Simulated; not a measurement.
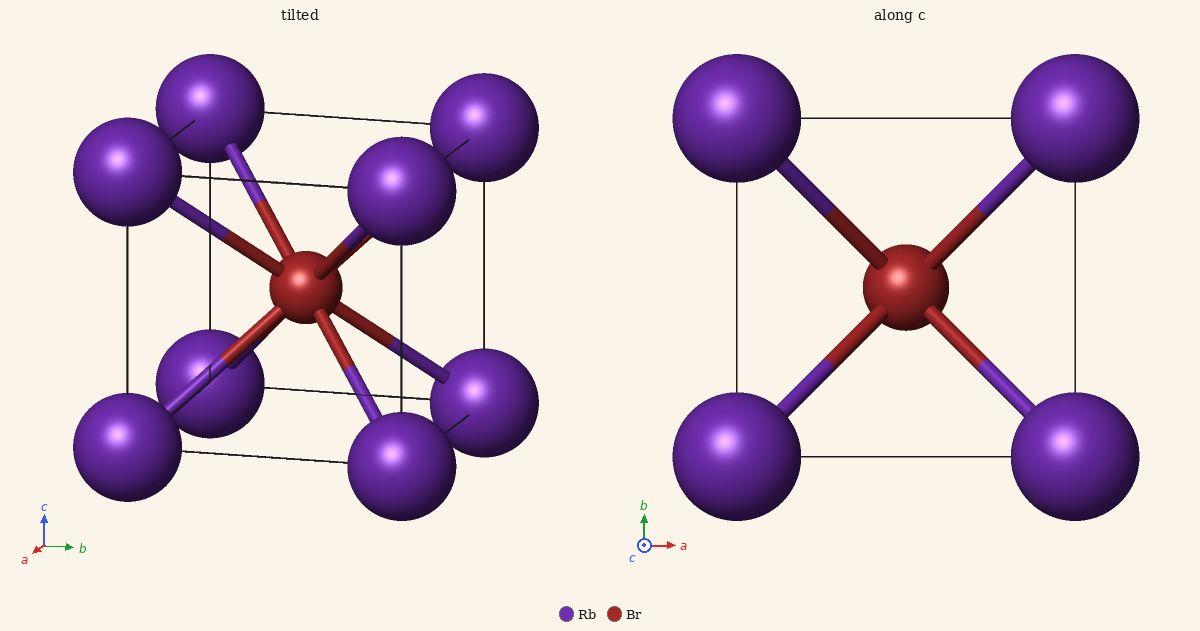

Drawn in the ball-and-stick manner and seen slightly off an axis and along the c axis. The unit cell is outlined; an atom on or near a face, edge or corner is repeated at each equivalent position.

RbBr, a = 4.164 Å, b = 4.164 Å, c = 4.115 Å, α = 90.00°, β = 90.00°, γ = 90.00°. Strictly the space group is P4/mmm (No. 123, within 0.01 Å). It is a distorted form of a primitive cubic structure, space group Pm-3m (No. 221) within 0.25 Å: caesium chloride (CsCl, B2) type. The cell started as a structure type filled with these elements by a generator (whether the compound takes this form wasn't checked). The cell was then strained or its atoms displaced on purpose. It was the input of a calculation with the program.

This one geometry was computed with an electronic-structure code (DFT, plane waves, PAW) at three levels of theory: PBE, r2SCAN and HSE06. It was relaxed with r2SCAN and then strained.

Q: How does the band gap change with the level of theory?

A: PBE: a gap of 3.99 eV, indirect; r2SCAN: a gap of 4.73 eV, indirect; HSE06: a gap of 5.17 eV, indirect.

Q: Collect the results in a table.

A:
| level | cutoff (eV) | k-mesh of the run's cell | gap (eV) | pressure (GPa) |
| --- | --- | --- | --- | --- |
| PBE | 420 | 6×6×6 | 3.99 | 0.5 |
| r2SCAN | 500 | 6×6×6 | 4.73 | -0.2 |
| HSE06 | 420 | 4×4×4 | 5.17 | 0.2 |

Gaps are taken on the k-mesh, the band path or extra points of each run.

Wall times with 2 atoms in the input: PBE single point, 0.91 s; r2SCAN single point, 2.1 s; HSE06 single point, 13 s. They ran on 4 threads (processor not recorded). The times give a sense of scale, and aren't a controlled comparison. The program was a development build.
